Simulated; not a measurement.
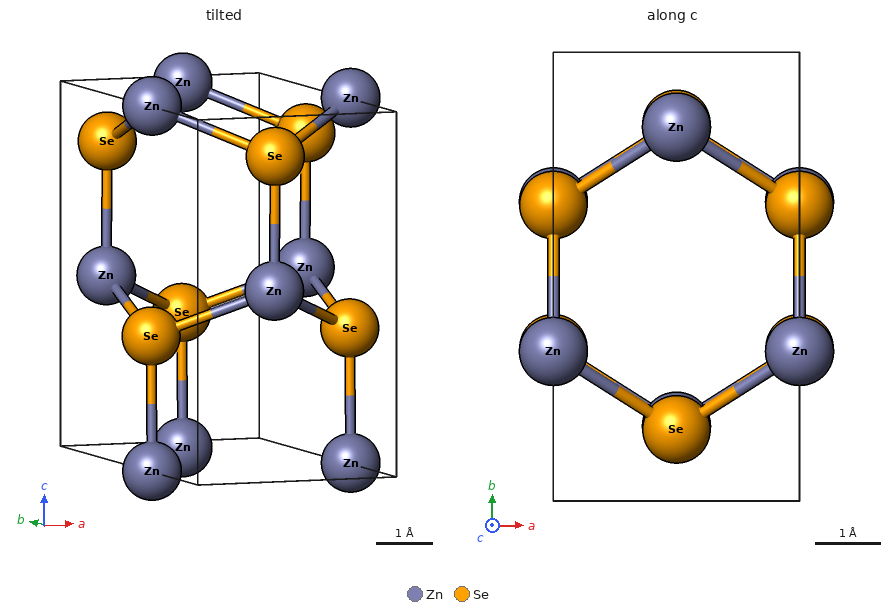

View slightly off an axis and along the c axis, drawn as a ball-and-stick model. The lines enclose the conventional unit cell; boundary atoms appear with their images.

ZnSe, space group Cmc2_1 (No. 36), a = 3.800 Å, b = 6.928 Å, c = 6.569 Å, α = 90.00°, β = 90.00°, γ = 90.00°. The structure comes from a structure type filled with these elements by a generator (whether the compound takes this form wasn't checked). The cell was then strained or its atoms displaced on purpose. It went into a calculation with the program.

This one geometry was computed with an electronic-structure code (DFT, plane waves, PAW) at three levels of theory: r2SCAN, PBE and HSE06. It was relaxed with r2SCAN and then strained.

Which level gives the highest pressure at this volume, and what does that say about its equilibrium volume?

Highest: PBE (5.8 GPa), which points to the largest equilibrium volume. Lowest, with the smallest volume: r2SCAN (3.6 GPa). Levels within 0.5 GPa of each other can't be told apart.

How does the band gap change with the level of theory?

PBE: a gap of 1.29 eV, direct; r2SCAN: a gap of 1.88 eV, direct; HSE06: a gap of 2.42 eV, direct.

Collect the results in a table.

| level | cutoff (eV) | k-mesh of the run's cell | gap (eV) | pressure (GPa) |
| --- | --- | --- | --- | --- |
| r2SCAN | 500 | 12×12×4 | 1.88 | 3.6 |
| PBE | 420 | 12×12×4 | 1.29 | 5.8 |
| HSE06 | 420 | 6×6×4 | 2.42 | 4.9 |

Gaps are taken on the k-mesh, the band path or extra points of each run.

Wall-clock times with 4 atoms in the input: PBE single point, 18 s; r2SCAN single point, 36 s; HSE06 single point, 4.7 min. They ran on 2 threads of Intel Xeon Platinum 8259CL (Skylake/Cascade Lake). Launch command: `dft run input.yaml --threads 2 --pin off --max-ram 2211MiB --backend cpu --events-out ev --progress --plain --runs-dir out`. The times give a sense of scale, and aren't a controlled comparison. The hosts were shared, so the times are rough. The program was a development build.
